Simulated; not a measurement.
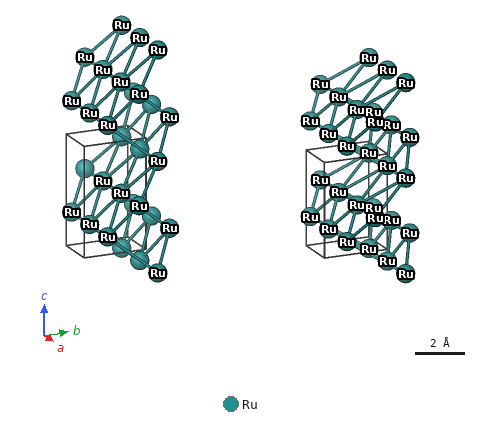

Two geometries of crystalline Ru (built on the trigonal selenium_152 type) (coarse preliminary run), drawn at one scale. One is the start of a relaxation, the other its converged end. The picture is a ball-and-stick view of the cell of the calculation, repeated 3 × 1 × 2 with one cell outlined, seen slightly off an axis.

Theory: DFT r2SCAN, scalar-relativistic, plane waves, PAW. Settings: plane-wave cutoff 500 eV; k-point mesh 6 × 6 × 4; occupations gaussian; smearing width 0.1 eV; no spin polarisation; cell and atoms relaxed; force threshold 0.04 eV/Å; at most 70 steps.

**Which geometry has the lower energy?**

The left one is the relaxed one. Case: trigonal selenium type (P3_121, No. 152). The largest moves relative to the cell, 0.27 Å, are those of Ru atoms. The drawn cell changes as follows: a = b 3.482 → 3.425 Å (−1.6 %), c 3.950 → 4.611 Å (+16.7 %); the volume changes by +13.0 %. Among the contacts that change: Ru–Ru 1.892 → 2.368 Å, Ru–Ru 2.740 → 2.579 Å. Among the angles between lasting bonds that change: Ru–Ru–Ru 65.5° → 87.4°, Ru–Ru–Ru 156.3° → 173.2°, Ru–Ru–Ru 161.2° → 174.9°. The space group stays P3_121 (No. 152). After 7 accepted moves (10 points after the start) the energy has fallen by 2597 meV per atom. The largest force component goes from 20 to 0.033 eV/Å. The pressure goes from 136.60 to −0.08 GPa. The line search rejected the trial steps at points 6, 8 of the run, counted from 0. At 1 point the geometry stayed and the basis and grid were re-selected for the new cell (energy shift of 2.1 meV per atom at most each time).

Limits of the set-up: the k-point mesh is coarse for a cell with partly filled bands.

Cost: the r2SCAN cell relaxation behind this (3 atoms in its input) took 71 s of wall time on one thread (processor not recorded). The program was a development build.
